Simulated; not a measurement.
Si₄₇C₄₈H: several calculations on one system

## 1. Relaxation

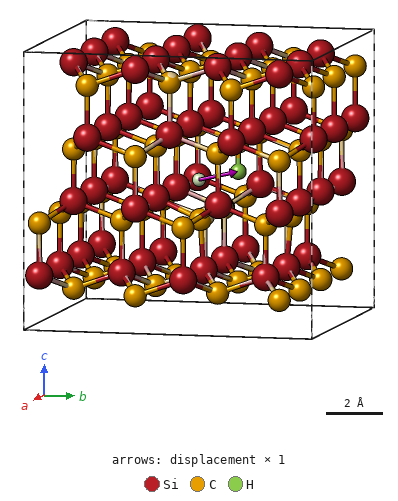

This is a relaxation of a defect cell of composition Si$_{47}$C$_{48}$H (cell charge +1). The starting structure is drawn faded, the final one solid; purple arrows show the displacements, at their true length.

Style: ball-and-stick. Shown: the cell of the calculation (origin shifted), slightly off an axis.

Theory: DFT, PBEsol, PAW, plane waves. (plane-wave cutoff 420 eV; k-point mesh 1 × 1 × 1; mesh shifted by (0.25, 0.25, 0.25); collinear spin; atoms relaxed in a fixed cell; force threshold 0.03 eV/Å; at most 80 steps)

### Atoms of which element are displaced furthest, and by how much?

Hydrogen: up to 1.50 Å, against 0.22 Å for carbon.

### What did the optimiser do to the structure, and how much energy did it gain?

After 11 accepted moves (12 points after the start) the energy has fallen by 5.275 eV per cell of the calculation. Largest force component: 2.5 eV/Å at the start, 0.022 eV/Å at the end. 1 step only repeated the SCF at the same geometry. The H atom moves most: 1.50 Å along [0 3 1]. Largest moves by element: H 1.50 Å, C 0.22 Å, Si 0.09 Å. The cell doesn't change. Near-neighbour distances that change, for instance: H–Si 1.950 → 3.192 Å, C–H 2.001 → 1.105 Å, C–Si 1.795 → 1.883 Å, C–Si 1.956 → 1.880 Å. New near contacts form: C–H (2.00 → 1.10 Å). Bond angles that change, for instance: C–Si–C 111.1° → 101.7°, C–Si–C 110.2° → 101.9°, C–Si–C 108.9° → 100.7°. The program noted that the starting moments weren't kept. Cost: 6.2 min on 7 threads of Arm Neoverse-V2, peak memory 3.2 GiB.

Limits of the set-up: the cell is charged, on a uniform background, and energies carry no finite-size correction.

## 2. Relaxation

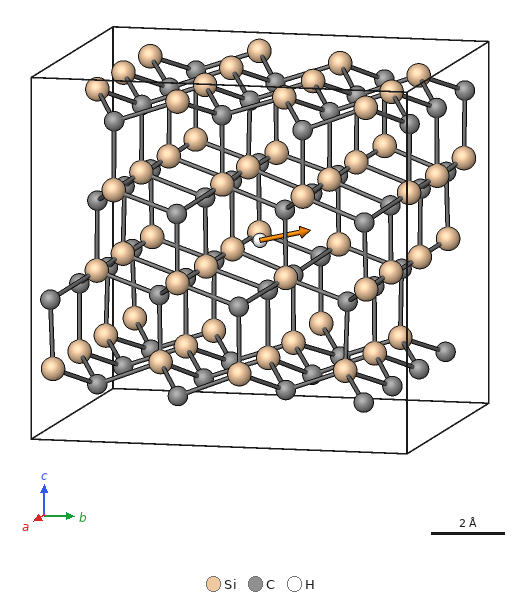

A relaxation of a defect cell of composition Si₄₇C₄₈H (cell charge +1). The starting structure is drawn; orange arrows show the displacements, at their true length.

A ball-and-stick model of the cell of the calculation (origin shifted), seen slightly off an axis.

These are results of an electronic-structure code, DFT, PBEsol, PAW, plane waves, not measurements. Settings: plane-wave cutoff 420 eV; k-point mesh 1 × 1 × 1; mesh shifted by (0.25, 0.25, 0.25); no spin polarisation; atoms relaxed in a fixed cell; force threshold 0.03 eV/Å; at most 80 steps.

What did the optimiser do to the structure, and how much energy did it gain?

Over 11 geometry steps the energy falls by 5.480 eV per cell of the calculation. The largest force component goes from 2.5 to 0.016 eV/Å. The atom that moves furthest is the H atom (1.49 Å along [0 3 1]). Largest moves by element: H 1.49 Å, C 0.22 Å, Si 0.09 Å. The cell doesn't change. Among the contacts that change: H–Si 1.950 → 3.187 Å, C–H 2.001 → 1.104 Å, C–Si 1.795 → 1.882 Å, C–Si 1.956 → 1.880 Å. New near contacts form: C–H (2.00 → 1.10 Å). Bond angles that change, for instance: C–Si–C 111.1° → 101.7°, C–Si–C 110.2° → 101.8°, C–Si–C 108.9° → 100.7°.

Limits of the set-up: the cell is charged, on a uniform background, and energies carry no finite-size correction.

## 3. Defect

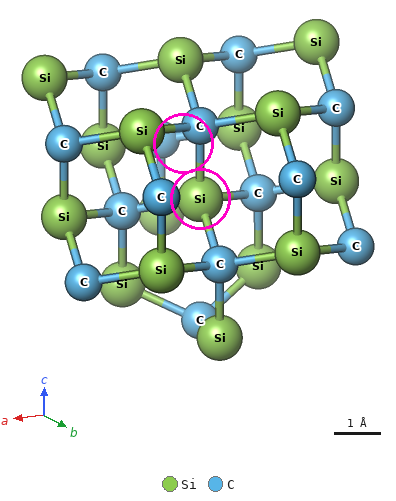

Perfect SiC. The picture is a ball-and-stick view of the atoms within 4.1 Å of one point, seen from a free direction.

All numbers below come from an electronic-structure code, DFT, PBEsol, PAW, plane waves. (plane-wave cutoff 420 eV; k-point mesh 1 × 1 × 1; mesh shifted by (0.25, 0.25, 0.25); no spin polarisation) Fermi-Dirac smearing of 0.01 eV. A uniform background neutralises the charged cell. The axes drawn are those of the host's conventional cell.

A silicon atom is taken out (a vacancy) and an extra hydrogen atom is put between the host's atoms (an interstitial), the two sites 1.6 Å apart at the ringed places, in charge state +1. The supercell has 96 sites, and the atoms are relaxed at the host's cell.

Predict the relaxed surroundings of the defect.

Answer. Around the empty Si site the host had 4 C at 1.88 to 1.89 Å; after relaxation the nearest atoms are 1 H at 0.87 Å. The H atom starts at a place that has, in the undisturbed host, about 1 Si at 1.58 Å around it and ends with 1 C at 1.10 Å. Of the host's atoms, a carbon atom moves furthest from its site, by 0.20 Å. The H atom itself moves about 1.51 Å from where it was put, the exact value depending on how a shift of the host is counted.

The relaxed defect, seen from the same direction:

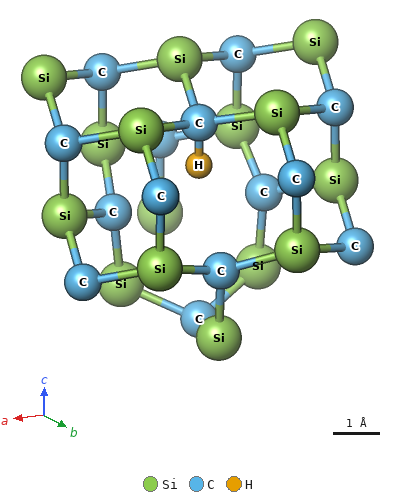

Limits of the set-up: the cell is charged, on a uniform background, and energies carry no finite-size correction.

## 4. Defect

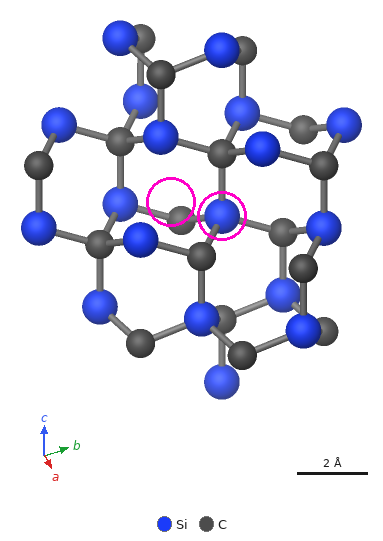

Perfect SiC. Style: ball-and-stick. Shown: the atoms within 5.4 Å of one point, in a slice 4.2 Å thick across the line of sight, from a free direction.

The calculation used an electronic-structure code, DFT, PBEsol, PAW, plane waves. Settings: plane-wave cutoff 420 eV; k-point mesh 1 × 1 × 1; mesh shifted by (0.25, 0.25, 0.25); no spin polarisation. Fermi-Dirac smearing of 0.01 eV. A uniform background neutralises the charged cell. The axes drawn are those of the host's conventional cell.

A silicon atom is taken out (a vacancy) and an extra hydrogen atom is put between the host's atoms (an interstitial), the two sites 1.6 Å apart at the ringed places, in charge state −1. The supercell has 96 sites, and the atoms are relaxed at the host's cell.

Question: Predict the relaxed surroundings of the defect.

Answer: Around the empty Si site the host had 4 C at 1.88 to 1.89 Å; after relaxation the nearest atoms are 1 H at 0.87 Å. The H atom starts at a place that has, in the undisturbed host, about 1 Si at 1.58 Å around it and ends with 1 C at 1.11 Å. Of the host's atoms, a carbon atom moves furthest from its site, by 0.19 Å. The H atom itself moves about 1.52 Å from where it was put, the exact value depending on how a shift of the host is counted.

The relaxed defect, seen from the same direction:

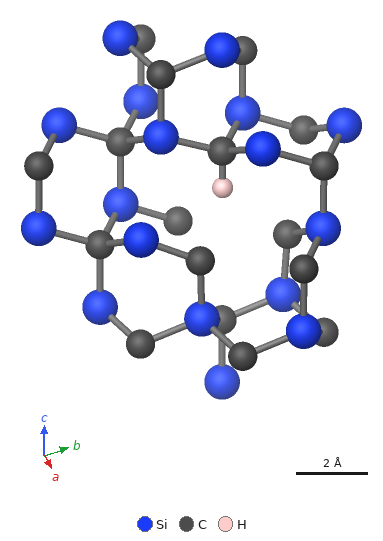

Limits of the set-up: the cell is charged, on a uniform background, and energies carry no finite-size correction.
